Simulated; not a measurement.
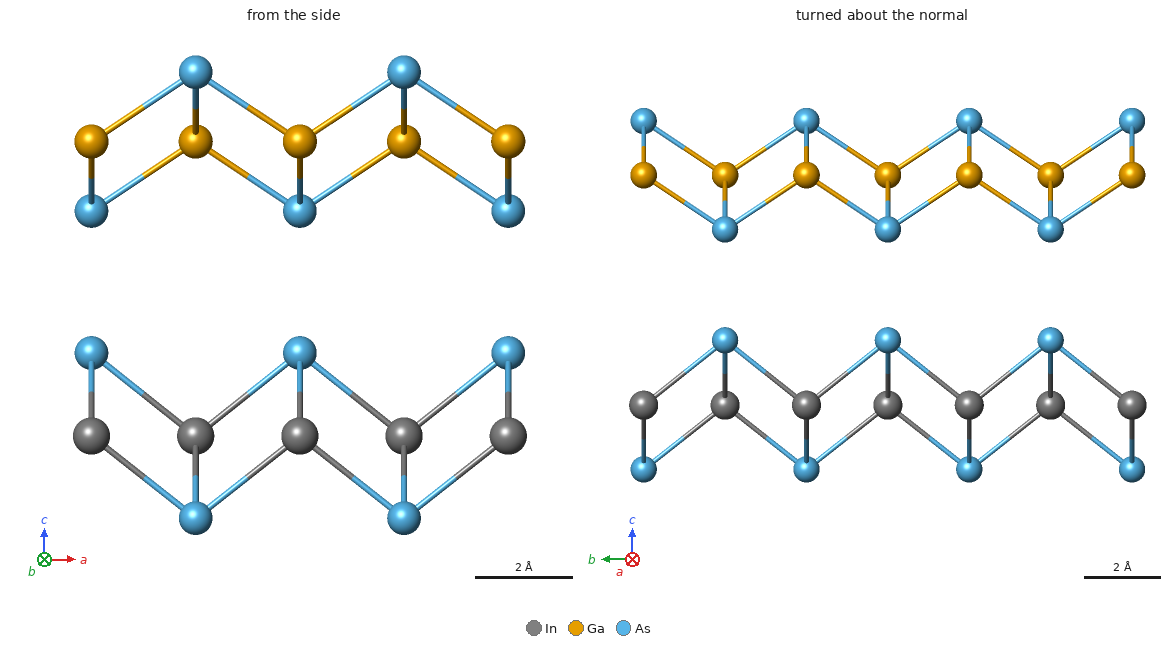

A ball-and-stick picture of a periodic slab, seen from the side and turned about the normal. The surface normal points up in side views; the vacuum is left out. 2×3 cells are drawn in the plane, with atoms at the edges repeated.

The cell holds 2 In, 2 Ga, 4 As.

### What is exposed at the top and at the bottom?

The top face ends in As, the bottom face in As.

### What is the thickness of the slab?

About 9 Å from the lowest to the highest atom.

### Name the atomic layers in order from the top face down.

Six planes: As / Ga / As / As / In / As.

The model was built from a structure type filled with these elements by a generator (whether the compound takes this form wasn't checked). It is drawn as it came out of a relaxation with the program, DFT PBE+D3(BJ), scalar-relativistic, plane waves, PAW.

Cost: the PBE+D3(BJ) cell relaxation behind this (8 atoms in its input) took 18 min (wall time) on one thread of Intel Xeon at 2.5 GHz (Skylake/Cascade Lake), with a peak memory of 1.2 GiB. The host was shared, and the program was a development build.
